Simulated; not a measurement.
The calculation's input:

```
crystal:
  lattice:
    - [-2.6862594706, 2.6862594706, 5.7496681717]
    - [2.6862594706, -2.6862594706, 5.7496681717]
    - [2.6862594706, 2.6862594706, -5.7496681717]
  atoms:
    - { symbol: Nb, position: [0.25, 0.75, 0.5] }
    - { symbol: Nb, position: [0.5, 0.5, 0.0] }
    - { symbol: La, position: [0.75, 0.25, 0.5] }
    - { symbol: La, position: [0.0, 0.0, 0.0] }
    - { symbol: O, position: [0.0941276451, 1.000446178, 0.4198075147] }
    - { symbol: O, position: [0.5806386633, 0.6743201304, 0.5801924853] }
    - { symbol: O, position: [0.750446178, 0.8306386633, 0.4063185329] }
    - { symbol: O, position: [0.4243201304, 0.3441276451, 0.5936814671] }
    - { symbol: O, position: [0.6558723549, 0.249553822, 0.0801924853] }
    - { symbol: O, position: [0.1693613367, 0.5756798696, 0.9198075147] }
    - { symbol: O, position: [-0.000446178, 0.4193613367, 0.0936814671] }
    - { symbol: O, position: [0.3256798696, 0.9058723549, 0.9063185329] }
basis:
  ecutwfc: 420
kpoints:
  mp_grid: { grid: [6, 6, 6] }
hamiltonian:
  xc: pbesol
scf:
  occupations: { method: gaussian, width: 0.02 }
output:
  forces: true
  stress: true
  eigenvalues: true
  write_density: true
  write_potential: true
  elf: true
  volumetric_format: npy
relax:
  adjacent_minimum: "off"
  f_tol: 0.005
  max_steps: 80
  cell: { stress_tol: 0.05 }
```

Command:

```sh
dft run input.yaml --threads 8 --pin off --max-ram 14336MiB --backend cpu --events-out ev --progress --plain --runs-dir out
```

Below, planes, directions and counts refer to the conventional cell (a = 5.37 Å, b = 5.37 Å, c = 11.50 Å, α = 90.00°, β = 90.00°, γ = 90.00°).

The fields are those of the relaxed geometry.

Space group I4₁/a; a generated structure, not necessarily the stable one.

Theory: DFT PBEsol, scalar-relativistic, plane waves, PAW.

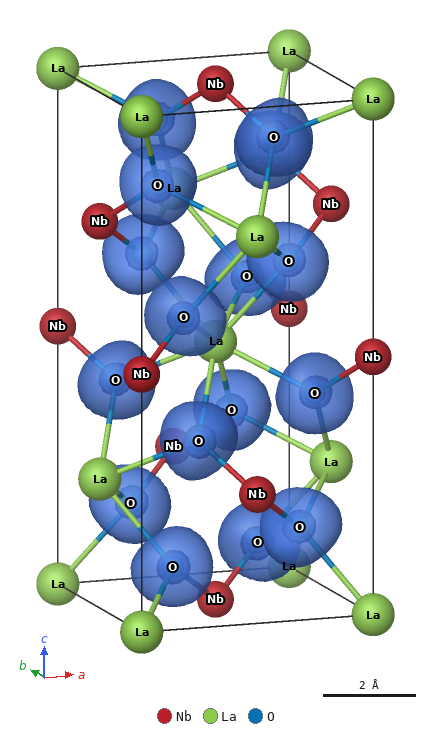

LaNbO4. Isosurface of the ELF at 0.7 (blue), seen slightly off an axis. Only the valence region is drawn (cores and ρ < 0.01 e/Å³ removed). Sticks mark near contacts.

In a PAW calculation such maps are meaningful between the atoms, not at the nuclei.

What do the ELF domains correspond to?

Answer. The ELF exceeds this value in 16 regions wrapped around O (the valence shell of each), counted in one cell of 24 atoms. Regions shared between cells count once. Along the contacts the grid gives the following. Nb–O (1.87 Å): the ELF peaks at about 0.80 in the valence shell of O, 0.6 Å from its nucleus, and drops to about 0.30 between the two atoms. La–O (2.48 Å): the ELF is about 0.20 at the midpoint; a largely ionic contact.

The PBEsol cell relaxation behind this (12 atoms in its input) took 19 s (wall time) on 8 threads of Arm Neoverse V2, with a peak memory of 1 GiB. The host was shared, so the time is rough. The program was a development build.
